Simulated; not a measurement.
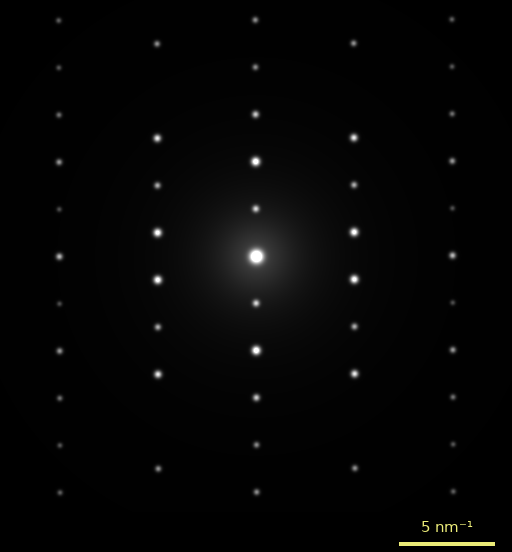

The pattern is a kinematic simulation for 300 kV electrons (no multiple scattering; isotropic B = 1 Å²).

Phase: Ru, space group Cmcm (No. 63), a = 2.74 Å, b = 8.03 Å, c = 2.72 Å. Structure: the input geometry of an electronic-structure calculation (not necessarily at equilibrium); the starting structure was generated, so it need not be a known form of this composition.

Question: Determine the zone axis from the geometry of the pattern.

Answer: The spots form a centred rectangular net whose two shortest vectors correspond to d = 4.02 Å and 1.88 Å, 76.5° apart. They index as 0 2 0 and 1 1 -1, so the zone axis is ±[101] (or an equivalent direction of <101>).

Question: Which reflections of this zone are missing, and why?

Answer: The lattice centring (C) removes all reflections that break h + k = 2n; reflections such as 1 -7 -1, 1 7 -1 are allowed by the space group alone, but for these atoms absent or too weak to see.

Time and hardware: the calculation behind this (2 atoms in its input) took 31 s on 2 threads of Intel Xeon 6975P-C (Granite Rapids). The host was shared, so the time is rough. The program was a development build.
